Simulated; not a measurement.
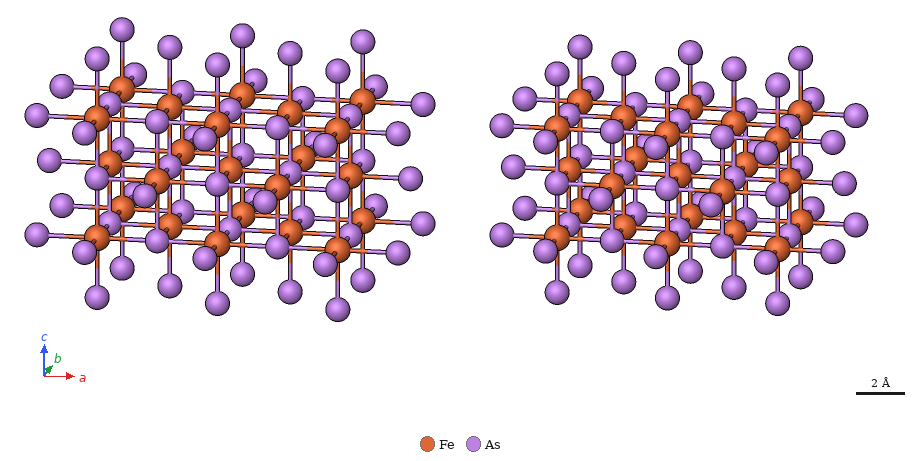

Two geometries of solid FeAs (a generated structure, set up in Fm-3m), drawn at one scale. One is the start of a relaxation, the other its converged end. A ball-and-stick model of the conventional cell (4 times the calculation's cell), repeated 2 × 1 × 1 with one cell outlined, seen slightly off an axis. Lengths and directions refer to the drawn axes.

Computed with DFT, PAW plane waves, LDA. (plane-wave cutoff 420 eV; k-point mesh 6 × 6 × 6; occupations fermi dirac; smearing width 0.0215 eV; collinear spin; cell and atoms relaxed; at most 40 steps)

Which one is relaxed?

Answer. The right one is the relaxed one. No atom moves by more than 0.005 Å relative to the cell. Cell: a = b = c 5.199 → 4.765 Å (−8.4 %). Volume −23.0 %. Among the contacts that change: As–Fe 2.599 → 2.382 Å. The space group stays Fm-3m (No. 225). The energy falls by 254 meV per atom in 3 accepted moves (5 points after the start). All forces vanish by symmetry, so only the cell relaxes. Pressure: −18.17 GPa at the start and 0.03 GPa at the end. At 2 points the geometry stayed and the basis and grid were re-selected for the new cell (energy shift of 1.0 meV per atom at most each time). The run took 6.9 s on 1 thread of Intel(R) Xeon(R) Platinum 8559C (Emerald Rapids), with other jobs on the host, peak memory 0.38 GiB.
